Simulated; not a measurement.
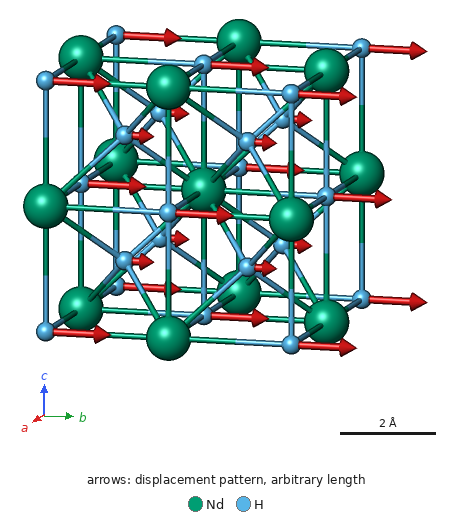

Lattice vibrations of a crystal of NdH₃ (a generated structure), space group Fm-3m (No. 225), at the zone centre. The optical levels lie at 203i (×3), 971 (×3), 973 (×3) cm⁻¹. One mode is drawn. The red arrows give the relative displacements of the atoms. The picture is a ball-and-stick view of the conventional cell (4 times the calculation's cell), seen slightly off an axis. Lengths and directions refer to the drawn axes.

Computed with an electronic-structure code, DFT PBE, scalar-relativistic, plane waves, PAW; 4f electrons in the core of a trivalent norm-conserving potential. Settings: plane-wave cutoff 660 eV; k-point mesh 14 × 14 × 14; occupations fermi dirac; smearing width 0.15 eV; no spin polarisation.

The frequencies depend somewhat on the k-mesh and the smearing.

### To which level does it belong?

The level at 203i cm⁻¹. This is the T₁u mode (triply degenerate; one member of the set is drawn), the lowest optical level, infrared-active by symmetry. The Nd atoms hardly move; the kinetic energy is shared as H 98 %, Nd 2 %. In this calculation the crystal has no gap, so free carriers would screen its infrared response. The frequency is imaginary, so the structure is unstable against this distortion. Freezing in the drawn pattern lowers the space group from Fm-3m to I4mm (No. 107).

Run time: the PBE phonon run behind this took 2.2 min of wall time on one thread of Intel Xeon at 2.5 GHz (Skylake/Cascade Lake), with a peak memory of 0.87 GiB. Command: `dft run input.yaml --threads 1 --pin off --max-ram 2560MiB --backend cpu --events-out ev --progress --plain --runs-dir out`. The host was shared with other jobs. The program was a development build.
